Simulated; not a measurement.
**A defect in a wire: Nb wire along [110], 3 atoms a period, K placed on top of one Nb**

What does the defect do to the conductance?

Method: DFT PBE, plane waves, PAW; relaxation of a wire's period, in the first sound run; inputs show where later runs differ.

## 1. The structure

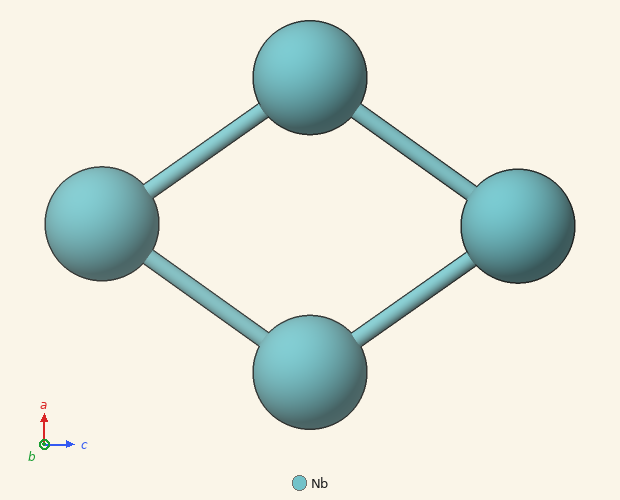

The cell as given, from the side, with the c axis across the page (niobium teal). Some periodic images of atoms are drawn too.

The cell holds 3 atoms: 3 Nb. Cell: a = 10.110 Å, b = 6.800 Å, c = 4.681 Å, α = 90.0°, β = 90.0°, γ = 90.0°. Vacuum lies along a and b. The structure's axis is c.

Structure file:

```cif
data_structure
_symmetry_space_group_name_H-M 'P 1'
_symmetry_Int_Tables_number 1
_cell_length_a 10.1100
_cell_length_b 6.8000
_cell_length_c 4.6810
_cell_angle_alpha 90.000
_cell_angle_beta 90.000
_cell_angle_gamma 90.000
_cell_volume 321.81
loop_
_atom_site_label
_atom_site_type_symbol
_atom_site_fract_x
_atom_site_fract_y
_atom_site_fract_z
_atom_site_occupancy
Nb1 Nb 0.50000 0.50000 0.00000 1
Nb2 Nb 0.33630 0.50000 0.50000 1
Nb3 Nb 0.66370 0.50000 0.50000 1
```

## 2. The relaxed wire

Band widths follow the bond lengths, so the wire is relaxed first. The atoms and the third cell vector are free; the box across stays fixed as vacuum. A Fermi-Dirac smearing is set since the result may be a metal. The pressure printed is a third of the stress's trace over the whole box, vacuum included; only the stress along the axis is relaxed.

Contents of input.yaml:

```yaml
crystal:
  lattice:
    - [10.11, 0.0, 0.0]
    - [0.0, 6.8, 0.0]
    - [0.0, 0.0, 4.6810468915]
  atoms:
    - { symbol: Nb, position: [0.5, 0.5, 0.0] }
    - { symbol: Nb, position: [0.336300692, 0.5, 0.5] }
    - { symbol: Nb, position: [0.663699308, 0.5, 0.5] }
kpoints:
  mp_grid: { grid: [1, 1, 18] }
scf:
  occupations: { method: fermi_dirac, width: 0.05 }
hamiltonian:
  xc: pbe
relax:
  cell: { fix: [a, b, alpha, beta, gamma] }
  max_steps: 60
```

Launch:

```sh
$ dft run input.yaml --threads 4 --pin off --max-ram 16384MiB --backend cpu --events-out ev --progress --plain --runs-dir out
```

Numbers of over 12 decimals in the logs are rounded to 6 here.

Log:

```text
Engine: dft, aarch64-unknown-linux-gnu
Pseudopotentials: kind: paw
Pseudopotential: Nb, paw, valence charge 13, recommended cutoff 420 eV (normal), Nb.paw
Functional definition: PBE
  parameter kappa = 0.804
  parameter beta = 0.066725
  exchange = pbe_x(kappa = kappa, mu = beta*pi^2/3)
  correlation = pbe_c(beta = beta)
Crystal: 3 atoms, lattice volume = 321.813 Å³
Basis set: ecut = 420 eV, 6301 PW (Γ), exchange–correlation on 144×96×64 points (8 copies of the dense FFT grid, shifted against one another)
Bands: 24, of which v1, the nominal top of the filled ones, is band 20 counted from 1 (19 counted from 0)
Symmetry: 8 space group operations
Space group: Pmmm (ITA 47), of the structure as read, at distance tolerance 6.9e-5 Å
k-points: 10 of 18
Non-local potential: Nb, projectors of the file, l = 0: 3, l = 1: 2, l = 2: 2, l = 3: 1
PAW form: soft (Blöchl's): semilocal exchange-correlation on the pseudo side does not see the compensation charge
PAW one-centre angular grid: Nb, 590 points (default); XC on 64 Gauss nodes
Initial density: superposition of atomic densities (neutral atoms: chi_scale 0, normalization atom), corrected by the library's trained network
Initial wavefunctions: pseudopotential atomic-orbital guess
Functional: x = pbe(κ = 0.804, μ = 0.219515), c = pbe(β = 0.066725)
SCF iter   1: F=—  HF=-13644.655698 eV  |F-HF|=—  |Δ(HF+E_count)|=         —  Δρ=5.06e-3  dr2=9.59e-2  ethr=1.77e-3  ⟨swp⟩=5.7  Hψ=953  notcnv=0
preconditioner: auto → LDOS  [metal: Δε(μ)=0.023 eV  Ē_g=1.465 eV  σ=0.050 eV  W_gap=0.11  n_scr=40 (ndim 8)  ℏωp=8.0 eV  f_vac=0.530  D(μ)=10.96/eV (n_scr^D=84)  β→1.0]
SCF iter   2: F=—  HF=-13644.657263 eV  |F-HF|=—  |Δ(HF+E_count)|=   1.57e-3  Δρ=3.51e-3  dr2=3.37e-2  ethr=2.46e-4  ⟨swp⟩=3.0  Hψ=554  notcnv=0
SCF iter   3: F=—  HF=-13644.650271 eV  |F-HF|=—  |Δ(HF+E_count)|=   6.99e-3  Δρ=9.20e-4  dr2=5.26e-3  ethr=8.63e-5  ⟨swp⟩=2.0  Hψ=460  notcnv=0
SCF iter   4: F=—  HF=-13644.650273 eV  |F-HF|=—  |Δ(HF+E_count)|=   2.34e-6  Δρ=3.31e-4  dr2=7.63e-4  ethr=1.35e-5  ⟨swp⟩=2.0  Hψ=296  notcnv=0
SCF iter   5: F=—  HF=-13644.650278 eV  |F-HF|=—  |Δ(HF+E_count)|=   4.80e-6  Δρ=1.53e-4  dr2=1.73e-4  ethr=1.96e-6  ⟨swp⟩=2.0  Hψ=316  notcnv=0
SCF iter   6: F=—  HF=-13644.650278 eV  |F-HF|=—  |Δ(HF+E_count)|=   2.55e-7  Δρ=4.16e-5  dr2=6.63e-6  ethr=4.43e-7  ⟨swp⟩=2.0  Hψ=306  notcnv=0
SCF iter   7: F=—  HF=-13644.650401 eV  |F-HF|=—  |Δ(HF+E_count)|=   1.22e-4  Δρ=1.85e-5  dr2=2.83e-6  ethr=1.70e-8  ⟨swp⟩=3.0  Hψ=483  notcnv=0
SCF iter   8: F=—  HF=-13644.650401 eV  |F-HF|=—  |Δ(HF+E_count)|=   4.18e-7  Δρ=6.89e-6  dr2=2.02e-7  ethr=7.25e-9  ⟨swp⟩=2.0  Hψ=302  notcnv=0
SCF iter   9: F=-13644.650401 eV  HF=-13644.650401 eV  |F-HF|=1.70e-9  |Δ(HF+E_count)|=   5.82e-8  Δρ=1.43e-6  dr2=9.89e-9  ethr=2.56e-10  ⟨swp⟩=4.3  Hψ=769  notcnv=0
SCF 1 converged in 9 iterations: F = -13644.650401 eV  dr2 = 9.89e-9
  greatest PAW one-centre occupation: 0.998 electrons in one spin orbital (limit 2), on the Nb atom at site 0 (counted from 0), in its partial waves of l = 0
relax step   1: F+E_penalty+E_count = -13644.65040124 eV  Δ(F+E_penalty+E_count) = +0.000e0 eV  max|allowed force component| = 4.045e0 eV/Å  Δτ_max = 0.0000 Å  P = -5.006 GPa  Ω = 321.813 Å³  fix = [a, b, alpha, beta, gamma]  reactions: a -6.843, b -0.461 GPa  (9 SCF iters, dr2 threshold 1.00e-7 eV, accepted)
Crystal: 3 atoms, lattice volume = 316.671 Å³
Basis set: ecut = 420 eV, 6217 PW (Γ), exchange–correlation on 144×96×64 points (8 copies of the dense FFT grid, shifted against one another)
Initial density: handed on by an earlier stage of this run
Initial wavefunctions: those handed on with the density
iter 1 solved again at ethr=2.35e-3 eV; its pass at ethr=3.10e-3 eV (dr2=9.15e-1 eV) is discarded
SCF iter   1: F=—  HF=-13646.505073 eV  |F-HF|=—  |Δ(HF+E_count)|=         —  Δρ=1.16e-2  dr2=9.62e-1  ethr=2.35e-3  ⟨swp⟩=1.0  Hψ=1412  notcnv=0
preconditioner: auto → LDOS  [metal: Δε(μ)=0.047 eV  Ē_g=1.936 eV  σ=0.050 eV  W_gap=0.23  n_scr=40 (ndim 8)  ℏωp=8.1 eV  f_vac=0.543  D(μ)=7.71/eV (n_scr^D=56)  β→1.0]
SCF iter   2: F=—  HF=-13646.405011 eV  |F-HF|=—  |Δ(HF+E_count)|=   1.00e-1  Δρ=5.65e-3  dr2=1.11e-1  ethr=2.35e-3  ⟨swp⟩=2.3  Hψ=363  notcnv=0
SCF iter   3: F=—  HF=-13646.401370 eV  |F-HF|=—  |Δ(HF+E_count)|=   3.64e-3  Δρ=1.95e-3  dr2=2.75e-2  ethr=2.85e-4  ⟨swp⟩=2.4  Hψ=506  notcnv=0
SCF iter   4: F=—  HF=-13646.399000 eV  |F-HF|=—  |Δ(HF+E_count)|=   2.37e-3  Δρ=6.72e-4  dr2=2.78e-3  ethr=7.06e-5  ⟨swp⟩=2.1  Hψ=331  notcnv=0
SCF iter   5: F=—  HF=-13646.399095 eV  |F-HF|=—  |Δ(HF+E_count)|=   9.43e-5  Δρ=1.29e-4  dr2=1.05e-4  ethr=7.13e-6  ⟨swp⟩=2.5  Hψ=383  notcnv=0
SCF iter   6: F=—  HF=-13646.399247 eV  |F-HF|=—  |Δ(HF+E_count)|=   1.52e-4  Δρ=4.24e-5  dr2=9.09e-6  ethr=2.70e-7  ⟨swp⟩=2.2  Hψ=401  notcnv=0
SCF iter   7: F=—  HF=-13646.399249 eV  |F-HF|=—  |Δ(HF+E_count)|=   2.69e-6  Δρ=1.48e-5  dr2=6.09e-7  ethr=2.33e-8  ⟨swp⟩=2.1  Hψ=392  notcnv=0
SCF iter   8: F=-13646.399250 eV  HF=-13646.399250 eV  |F-HF|=4.10e-8  |Δ(HF+E_count)|=   1.06e-6  Δρ=3.74e-6  dr2=7.58e-8  ethr=7.69e-10  ⟨swp⟩=5.0  Hψ=884  notcnv=0
SCF 2 converged in 8 iterations: F = -13646.399250 eV  dr2 = 7.58e-8
relax step   2: F+E_penalty+E_count = -13646.39925040 eV  Δ(F+E_penalty+E_count) = -1.749e0 eV  max|allowed force component| = 3.655e0 eV/Å  Δτ_max = 0.1945 Å  P = -3.982 GPa  Ω = 316.671 Å³  energy of the carried Pulay correction = +1.339e-4 eV  fix = [a, b, alpha, beta, gamma]  reactions: a -5.542, b -0.426 GPa  (8 SCF iters, dr2 threshold 3.00e-7 eV, accepted)
Crystal: 3 atoms, lattice volume = 313.009 Å³
Basis set: ecut = 420 eV, 6145 PW (Γ), exchange–correlation on 144×96×64 points (8 copies of the dense FFT grid, shifted against one another)
iter 1 solved again at ethr=9.33e-4 eV; its pass at ethr=3.10e-3 eV (dr2=3.64e-1 eV) is discarded
SCF iter   1: F=—  HF=-13647.727076 eV  |F-HF|=—  |Δ(HF+E_count)|=         —  Δρ=1.07e-2  dr2=3.81e-1  ethr=9.33e-4  ⟨swp⟩=1.1  Hψ=1434  notcnv=0
preconditioner: auto → LDOS  [metal: Δε(μ)=0.092 eV  Ē_g=2.357 eV  σ=0.050 eV  W_gap=0.43  n_scr=40 (ndim 8)  ℏωp=8.1 eV  f_vac=0.569  D(μ)=3.68/eV (n_scr^D=12)  β→1.0]
SCF iter   2: F=—  HF=-13647.682321 eV  |F-HF|=—  |Δ(HF+E_count)|=   4.48e-2  Δρ=5.16e-3  dr2=1.41e-1  ethr=9.33e-4  ⟨swp⟩=3.6  Hψ=497  notcnv=0
SCF iter   3: F=—  HF=-13647.663436 eV  |F-HF|=—  |Δ(HF+E_count)|=   1.89e-2  Δρ=1.83e-3  dr2=3.17e-2  ethr=3.63e-4  ⟨swp⟩=3.0  Hψ=481  notcnv=0
SCF iter   4: F=—  HF=-13647.658783 eV  |F-HF|=—  |Δ(HF+E_count)|=   4.65e-3  Δρ=5.49e-4  dr2=1.83e-3  ethr=8.12e-5  ⟨swp⟩=2.7  Hψ=391  notcnv=0
SCF iter   5: F=—  HF=-13647.658579 eV  |F-HF|=—  |Δ(HF+E_count)|=   2.05e-4  Δρ=1.51e-4  dr2=2.07e-4  ethr=4.68e-6  ⟨swp⟩=2.5  Hψ=367  notcnv=0
SCF iter   6: F=—  HF=-13647.658692 eV  |F-HF|=—  |Δ(HF+E_count)|=   1.13e-4  Δρ=3.91e-5  dr2=6.81e-6  ethr=5.31e-7  ⟨swp⟩=2.0  Hψ=316  notcnv=0
SCF iter   7: F=—  HF=-13647.658693 eV  |F-HF|=—  |Δ(HF+E_count)|=   1.54e-6  Δρ=1.06e-5  dr2=5.09e-7  ethr=1.75e-8  ⟨swp⟩=2.0  Hψ=329  notcnv=0
SCF iter   8: F=-13647.658694 eV  HF=-13647.658694 eV  |F-HF|=2.68e-8  |Δ(HF+E_count)|=   4.21e-7  Δρ=4.22e-6  dr2=1.06e-7  ethr=7.69e-10  ⟨swp⟩=5.0  Hψ=903  notcnv=0
SCF 3 converged in 8 iterations: F = -13647.658694 eV  dr2 = 1.06e-7
relax step   3: F+E_penalty+E_count = -13647.65869353 eV  Δ(F+E_penalty+E_count) = -1.259e0 eV  max|allowed force component| = 1.848e0 eV/Å  Δτ_max = 0.1950 Å  P = -1.961 GPa  Ω = 313.009 Å³  energy of the carried Pulay correction = +2.306e-4 eV  fix = [a, b, alpha, beta, gamma]  reactions: a -2.516, b -0.490 GPa  (8 SCF iters, dr2 threshold 3.00e-7 eV, accepted)
[...]
relax step   4: F+E_penalty+E_count = -13647.28989081 eV  Δ(F+E_penalty+E_count) = +3.688e-1 eV  max|allowed force component| = 4.965e0 eV/Å  Δτ_max = 0.1942 Å  P = +1.874 GPa  Ω = 310.672 Å³  energy of the carried Pulay correction = +2.929e-4 eV  fix = [a, b, alpha, beta, gamma]  (8 SCF iters, dr2 threshold 3.00e-7 eV, rejected (line search))
[...]
relax step   5: F+E_penalty+E_count = -13647.85418116 eV  Δ(F+E_penalty+E_count) = -1.955e-1 eV  max|allowed force component| = 6.479e-1 eV/Å  Δτ_max = 0.0409 Å  P = -0.793 GPa  Ω = 305.381 Å³  energy of the carried Pulay correction = +4.356e-4 eV  fix = [a, b, alpha, beta, gamma]  reactions: a -0.952, b -0.528 GPa  (12 SCF iters, accepted)
[...]
relax step   6: F+E_penalty+E_count = -13647.87398871 eV  Δ(F+E_penalty+E_count) = -1.981e-2 eV  max|allowed force component| = 1.125e-1 eV/Å  Δτ_max = 0.0256 Å  P = -0.237 GPa  Ω = 303.768 Å³  energy of the carried Pulay correction = +4.796e-4 eV  fix = [a, b, alpha, beta, gamma]  reactions: a +0.026, b -0.551 GPa  (7 SCF iters, dr2 threshold 3.00e-7 eV, accepted)
[...]
relax step   7: F+E_penalty+E_count = -13647.87542144 eV  Δ(F+E_penalty+E_count) = -1.433e-3 eV  max|allowed force component| = 1.672e-4 eV/Å  Δτ_max = 0.0056 Å  P = -0.239 GPa  Ω = 302.715 Å³  energy of the carried Pulay correction = +5.085e-4 eV  fix = [a, b, alpha, beta, gamma]  reactions: a -0.119, b -0.547 GPa  (5 SCF iters, dr2 threshold 3.00e-7 eV, accepted)
[...]
relax step   8: F+E_penalty+E_count = -13647.87547365 eV  Δ(F+E_penalty+E_count) = -5.220e-5 eV  max|allowed force component| = 1.470e-4 eV/Å  Δτ_max = 0.0005 Å  P = -0.222 GPa  Ω = 302.445 Å³  energy of the carried Pulay correction = +5.159e-4 eV  fix = [a, b, alpha, beta, gamma]  reactions: a -0.118, b -0.547 GPa  (6 SCF iters, dr2 threshold 6.70e-9 eV, accepted)
Basis set: ecut = 420 eV, 5941 PW (Γ), exchange–correlation on 144×96×60 points (8 copies of the dense FFT grid, shifted against one another)
Initial wavefunctions: pseudopotential atomic-orbital guess (no wavefunctions were taken with the density)
iter 1 solved again at ethr=2.21e-7 eV; its pass at ethr=3.10e-3 eV (dr2=8.62e-5 eV) is discarded
SCF iter   1: F=—  HF=-13647.874849 eV  |F-HF|=—  |Δ(HF+E_count)|=         —  Δρ=5.36e-5  dr2=1.14e-6  ethr=2.21e-7  ⟨swp⟩=3.9  Hψ=1782  notcnv=0
preconditioner: auto → LDOS  [metal: Δε(μ)=0.132 eV  Ē_g=2.547 eV  σ=0.050 eV  W_gap=0.43  n_scr=40 (ndim 8)  ℏωp=8.3 eV  f_vac=0.577  D(μ)=3.30/eV (n_scr^D=10)  β→1.0]
SCF iter   2: F=—  HF=-13647.874884 eV  |F-HF|=—  |Δ(HF+E_count)|=   3.48e-5  Δρ=7.31e-6  dr2=1.11e-7  ethr=2.92e-9  ⟨swp⟩=2.0  Hψ=436  notcnv=0
SCF iter   3: F=—  HF=-13647.874884 eV  |F-HF|=—  |Δ(HF+E_count)|=   2.38e-8  Δρ=2.84e-6  dr2=5.32e-8  ethr=2.84e-10  ⟨swp⟩=2.2  Hψ=430  notcnv=0
SCF iter   4: F=—  HF=-13647.874884 eV  |F-HF|=—  |Δ(HF+E_count)|=   8.63e-9  Δρ=7.13e-7  dr2=1.75e-9  ethr=1.36e-10  ⟨swp⟩=2.0  Hψ=317  notcnv=0
SCF iter   5: F=—  HF=-13647.874884 eV  |F-HF|=—  |Δ(HF+E_count)|=  4.78e-10  Δρ=1.20e-7  dr2=3.62e-11  ethr=4.48e-12  ⟨swp⟩=2.4  Hψ=399  notcnv=0
SCF iter   6: F=-13647.874884 eV  HF=-13647.874884 eV  |F-HF|=3.64e-12  |Δ(HF+E_count)|=  5.46e-12  Δρ=3.83e-8  dr2=5.02e-12  ethr=1.00e-12  ⟨swp⟩=6.3  Hψ=1124  notcnv=0
SCF 9 converged in 6 iterations: F = -13647.874884 eV  dr2 = 5.02e-12
relax step   9: F+E_penalty+E_count = -13647.87488412 eV  Δ(F+E_penalty+E_count) = +5.895e-4 eV  max|allowed force component| = 5.133e-4 eV/Å  Δτ_max = 0.0000 Å  P = -0.221 GPa  Ω = 302.445 Å³  fix = [a, b, alpha, beta, gamma]  reactions: a -0.117, b -0.546 GPa  stress off target by 1.46e-3 GPa on what of the cell is left free  SCF on the basis re-selected at this cell (its energy is not comparable with the rows above)  (6 SCF iters)
basis re-selected at this cell: Δ(F+E_penalty+E_count) = +5.895e-4 eV, ΔP = +0.001 GPa vs the last step (what re-selecting the basis moved, of the pressure what is left beyond the Pulay correction that the steps carried, after the strain that the cell walked since its last selection, with what the two solves' SCF thresholds leave and, on support functions, any second-order correction that the steps lacked; it is no measure of the basis error at this ecutwfc). The dense FFT grid was sized anew with the basis: this SCF ran on 72×48×30 points, the steps before it on 72×48×32, so part of this shift can come from that change (see relax.cell in the input reference). [rest of the remark cut]
SCF converged after 6 iterations
Free energy (F): -13647.874884 eV
Harris-Foulkes:  -13647.874884 eV  (|F-HF|=3.64e-12)
Internal energy: -13647.848143 eV  (E = F + TS)
E sigma→0 (E₀):  -13647.861514 eV
Entropy (-TS):   -0.026741 eV (-8.914 meV/atom)
Fermi energy:    0.265702 eV
--- Per-component energies (eV) ---
  E_band       = -882.948348
  E_kinetic    = 1185.038345
  E_local      = -8953.788944  (includes V_loc(G=0)·N_el)
  E_nonlocal   = 372.649525
  E_hartree    = 3734.969574
  E_xc         = -519.326550
  E_vxc        = -628.922219  (∫ρ·V_xc dr)
  E_paw        = -9224.114047  (= ΣΔE_a)
  E_vpaw       = -327.864161  (= ΣTr[D̂ρ^β])
  E_aug_tail   = 0.000022  (compensation charges beyond the density's cutoff)
  E_ewald      = -243.276069
  E_smearing   = -0.026741  (= −TS)
  E_closure    = 0.000000  (closes the sum)
  Σ components = -13647.874884   (vs F -13647.874884, Δ=0.00e0)
--- Forces (eV/Å), atoms counted from 1 ---
  atom   1  Nb    -0.00000000     0.00000000     0.00000000
  atom   2  Nb    -0.00051326     0.00000000     0.00000000
  atom   3  Nb     0.00051326     0.00000000     0.00000000
  max |Σ_I F_I| component: 0.00e0 eV/Å
--- Stress (GPa, compression-positive) ---
       -0.116591       0.000000       0.000000
        0.000000      -0.546388       0.000000
        0.000000       0.000000      -0.001456
  P = ⅓ Tr σ = -0.2215 GPa (-2.215 kbar)
--- Relaxed structure (8 steps of the walk, 7 accepted, 1 SCFs on fresh bases) ---
  F+E_penalty+E_count = -13647.87488412 eV   max|allowed force component| = 5.133e-4 eV/Å   (the final SCF, on the basis selected at the relaxed cell)
  cell:  # Å, volume = 302.4451 Å³
    - [10.11, 0.0, 0.0]
    - [0.0, 6.8, 0.0]
    - [0.0, 0.0, 4.399329]
  atoms:
    - { symbol: Nb, position: [0.500000, 0.5, 0.0] }
    - { symbol: Nb, position: [0.380800, 0.5, 0.5] }
    - { symbol: Nb, position: [0.619200, 0.5, 0.5] }
```

It took 11 s on 4 threads of Arm Neoverse V1, shared host; peak memory 0.57 GiB; 40 s of CPU time.

The steps of the relaxation:

| step | energy less that of the first step (eV) | largest force component (eV/Å) | pressure (GPa) | volume (Å³) |
| --- | --- | --- | --- | --- |
| 1 | 0.0000 | 4.0452 | -5.01 | 321.81 |
| 2 | -1.7488 | 3.6552 | -3.98 | 316.67 |
| 3 | -3.0083 | 1.8483 | -1.96 | 313.01 |
| 4 | -2.6395 | 4.9650 | 1.87 | 310.67 |
| 5 | -3.2038 | 0.6479 | -0.79 | 305.38 |
| 6 | -3.2236 | 0.1125 | -0.24 | 303.77 |
| 7 | -3.2250 | 0.0002 | -0.24 | 302.72 |
| 8 | -3.2251 | 0.0001 | -0.22 | 302.45 |
| 9* | -3.2245 | 0.0005 | -0.22 | 302.45 |

Relaxation steps marked * repeat the geometry before them on a plane-wave basis chosen anew for their cell, so energy and pressure can jump there. Relaxation step 4 was tried and not accepted.

Forces are held to the 8 operations that the run works with; a distortion that breaks them can't arise in this run.

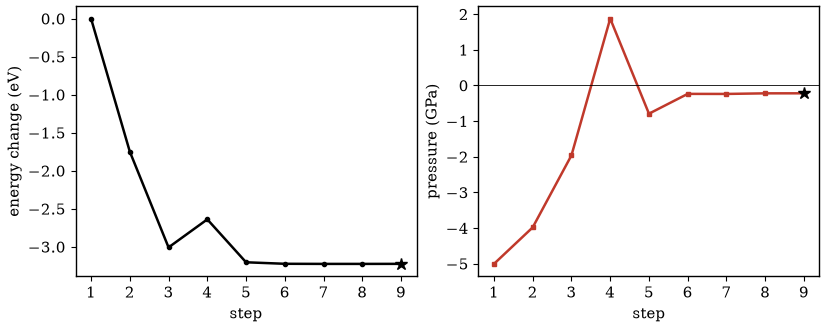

Energy and pressure along the relaxation. Stars mark steps on a basis chosen anew.

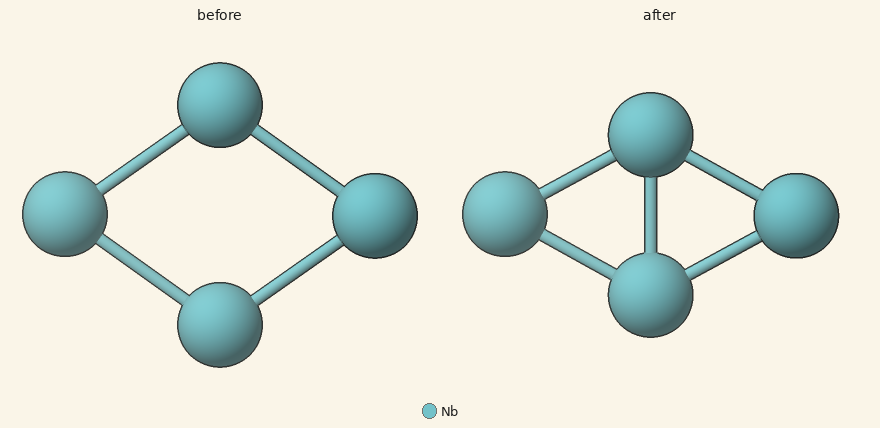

The structure before and after the relaxation, drawn at the same scale.

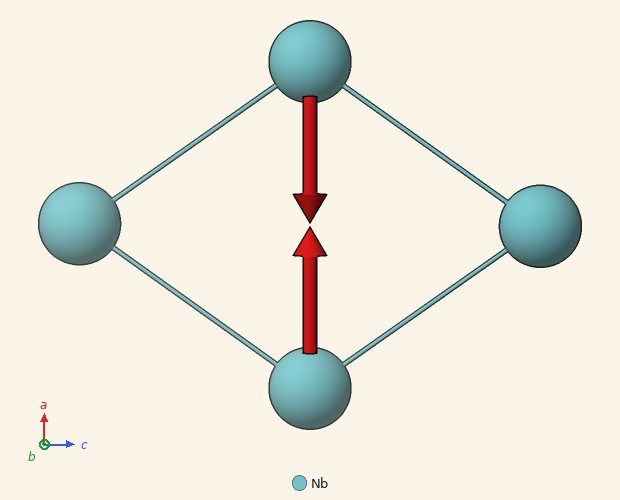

Displacements in the relaxation, exaggerated, measured against the changing cell; the longest in the cell stands for 0.45 Å. Some periodic images of atoms are drawn too.

| cell as run | before | after | change |
| --- | --- | --- | --- |
| c (Å) | 4.681 | 4.399 | -6.0 % |

The atoms that moved most (Å, along periodic axes as changes of fractional coordinates times the final cell, across vacuum about the mean position):

| atom | dx | dy | dz | length |
| --- | --- | --- | --- | --- |
| Nb2 | 0.450 | 0.000 | 0.000 | 0.450 |
| Nb3 | -0.450 | 0.000 | 0.000 | 0.450 |

Final coordinates:

```xyz
3
Lattice="10.1100 0.0000 0.0000 0.0000 6.8000 0.0000 0.0000 0.0000 4.3993" Properties=species:S:1:pos:R:3
Nb    5.0550    3.4000    0.0000
Nb    3.8499    3.4000    2.1997
Nb    6.2601    3.4000    2.1997
```

This step gave:

- energy at zero smearing: -13647.8615 eV
- cell length along the wire: 4.399 Å

The cell's length comes to 4.399 Å with spin left out.

(Continued in part 2 of 4.)

[Logs are printed without paths, hosts, clocks, repeated set-up lines and the standing remarks that a program may print on its own settings, such as how far it seeks lower states.]

[Hosts, paths, dates, database ids (printed as entryN), source tags and the programs' standing remarks are cut or masked in the printed files.]
